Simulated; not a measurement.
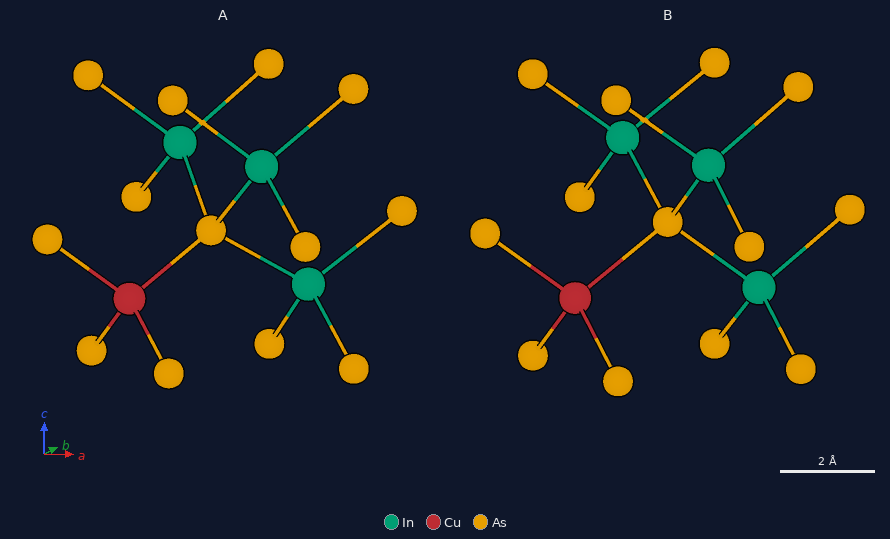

Two geometries of a defect cell of composition In$_{31}$CuAs$_{32}$, drawn at one scale. One is the start of a relaxation, the other its converged end. Style: ball-and-stick. Shown: the atoms within 5.0 Å of the atom that moves most (axes of the cell of the calculation (origin shifted)), slightly off an axis.

Method: DFT, PBEsol, PAW, plane waves. Settings: plane-wave cutoff 420 eV; k-point mesh 1 × 1 × 1; mesh shifted by (0.25, 0.25, 0.25); collinear spin; atoms relaxed in a fixed cell; force threshold 0.03 eV/Å; at most 80 steps.

### Which of the two is the end point?

Structure A is the relaxed one. The atom that moves furthest is an As atom (0.32 Å along [−1 −1 −1]). Largest moves by element: As 0.32 Å, In 0.15 Å, Cu 0.02 Å. The cell doesn't change. Some distances before and after: As–Cu 2.664 → 2.364 Å, As–Cu 2.646 → 2.392 Å, As–Cu 2.626 → 2.391 Å, As–In 2.614 → 2.653 Å. Among the angles between lasting bonds that change: As–In–As 107.9° → 117.2°, As–In–As 108.8° → 117.3°, In–As–In 110.8° → 103.1°. After 4 geometry steps the energy has fallen by 1.071 eV per cell of the calculation. The largest force component goes from 0.86 to 0.0072 eV/Å.

The PBEsol relaxation behind this (64 atoms in its input) took 8 s of wall time on one NVIDIA GB200 GPU, with 8 threads of Arm Neoverse V2. Launch command: `dft run in.yaml --threads 8 --pin off --max-ram 118750MiB --runs-dir r --events-out ev --progress --plain --backend cuda --devices 0, --max-vram 170GiB`. The host was shared, and the program was a development build.
